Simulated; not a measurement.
# HfO$_{2}$: what the fields show

The calculation's input:

```
crystal:
  lattice:
    - [5.902997, 0.002826, -0.002693]
    - [-0.00285, 6.327667, -0.427368]
    - [0.002834, -0.401591, 5.834622]
  atoms:
    - { symbol: Hf, position: [0.2662144822, 0.2560222202, 0.8797713587] }
    - { symbol: Hf, position: [0.766218047, 0.0114774407, 0.8084182953] }
    - { symbol: Hf, position: [0.6725250568, 0.5986567613, 0.0875292098] }
    - { symbol: Hf, position: [0.4168705806, 0.0434140842, 0.3632484252] }
    - { symbol: Hf, position: [0.916849685, 0.2240677157, 0.3249393575] }
    - { symbol: Hf, position: [0.1725199196, 0.6688325371, 0.6006136576] }
    - { symbol: O, position: [0.1696878382, 0.0516456131, 0.1263637958] }
    - { symbol: O, position: [0.0252196996, 0.971305284, 0.5647198417] }
    - { symbol: O, position: [0.6696832785, 0.2158477147, 0.5618135906] }
    - { symbol: O, position: [0.8689630998, 0.6985941809, 0.8210232386] }
    - { symbol: O, position: [0.4215254468, 0.9712919882, 0.7291542717] }
    - { symbol: O, position: [0.2024844278, 0.3249325516, 0.529958895] }
    - { symbol: O, position: [0.909167378, 0.5520941521, 0.3417423337] }
    - { symbol: O, position: [0.702495168, 0.9425437337, 0.1582260043] }
    - { symbol: O, position: [0.9215077433, 0.2962143455, 0.959027655] }
    - { symbol: O, position: [0.4091717512, 0.7153980459, 0.3464336226] }
    - { symbol: O, position: [0.3689624381, 0.5688979963, 0.8671354693] }
    - { symbol: O, position: [0.5252197691, 0.2961838193, 0.1234617351] }
basis:
  ecutwfc: 420
kpoints:
  mp_grid: { grid: [3, 3, 3] }
hamiltonian:
  xc: pbe
scf:
  occupations: { method: gaussian, width: 0.02 }
  n_extra_bands: 9
output:
  forces: true
  stress: true
  eigenvalues: true
  populations: true
  dos:
    method: { smearing: { sigma: 0.1, scheme: gaussian } }
    projected: true
    de: 0.02
  write_density: true
  write_potential: true
  elf: true
  volumetric_format: npy
```

Launched as:

```sh
dft run input.yaml --threads 2 --pin off --max-ram 5120MiB --backend cpu --events-out ev --progress --plain --runs-dir out
```

Below, planes, directions and counts refer to the conventional cell (a = 5.85 Å, b = 5.90 Å, c = 6.34 Å, α = 90.00°, β = 97.80°, γ = 90.00°).

Space group P2₁ (the run itself found P1); a generated structure, not necessarily the stable one.

Method: DFT PBE, scalar-relativistic, plane waves, PAW.

The density is the valence pseudo-density of a PAW calculation; it isn't the true density close to the nuclei.

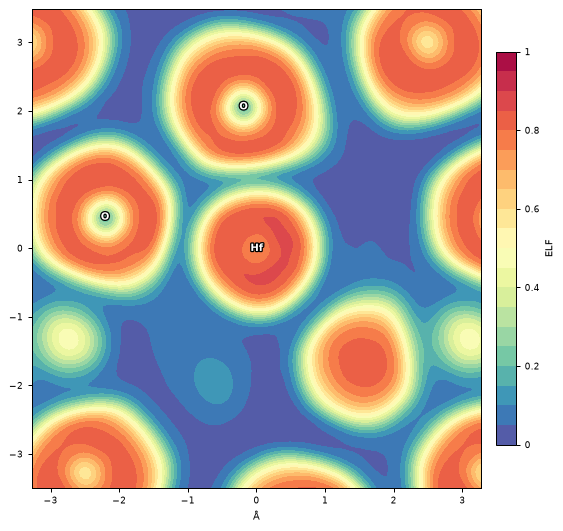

Figure 1. ELF on the (010) plane of the conventional cell.

Q: Describe what can be read from this map.

A: The plane passes through Hf and O nuclei.
Atoms just off the plane (Hf, 0.9 Å away and O, 0.3 Å away) can leave unmarked features too.
Hf–O (2.07 Å): the ELF peaks at about 0.85 in the valence shell of O, 0.6 Å from its nucleus, and drops to about 0.20 between the two atoms: no localised pair shows between them.
Hf–O (2.25 Å): the ELF peaks at about 0.85 in the valence shell of O, 0.6 Å from its nucleus, and drops to about 0.15 between the two atoms: no shared electron pair shows on this line.
The features right at Hf lie inside the PAW spheres, where the map follows smoothed inner orbitals and isn't to be read closely.

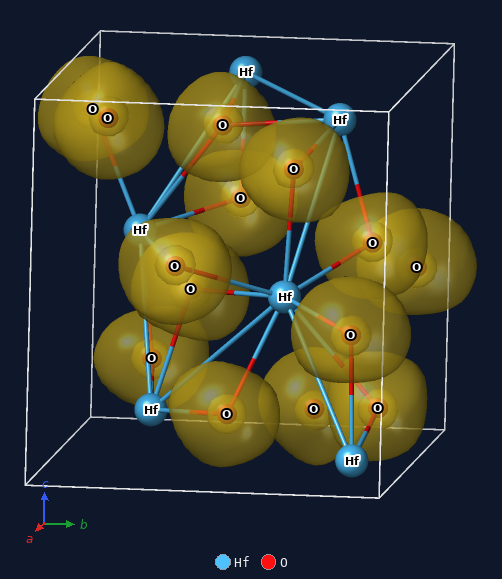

Figure 2. Isosurface of the electron localisation function at 0.65 (yellow), seen slightly off an axis. Only the valence region is drawn (cores and ρ < 0.01 e/Å³ removed). Sticks mark near contacts.

Q: Identify the bonds, lone pairs and shells in this picture.

A: The ELF exceeds this value in twelve regions wrapped around O (the valence shell of each), counted in one cell of 18 atoms. Any copies at cell faces, edges or corners count once. Along the contacts the grid gives the following. Hf–O (2.02 Å): the ELF peaks at about 0.80 in the valence shell of O, 0.6 Å from its nucleus, and drops to about 0.20 between the two atoms: no shared electron pair shows on this line. Hf–Hf (3.18 Å): the ELF is about 0.15 at the midpoint; no localised pair shows between them.

Q: Metal or insulator at this level of theory?

A: It is gapped, with a Kohn–Sham gap of 3.9 eV at the computed k-points (the band edges may lie off the mesh, which would make the gap smaller).

The PBE single point behind this (18 atoms in its input) took 35 s of wall time on 2 threads of Intel Xeon at 2.7 GHz, with a peak memory of 0.77 GiB. The host was shared, and the program was a development build.
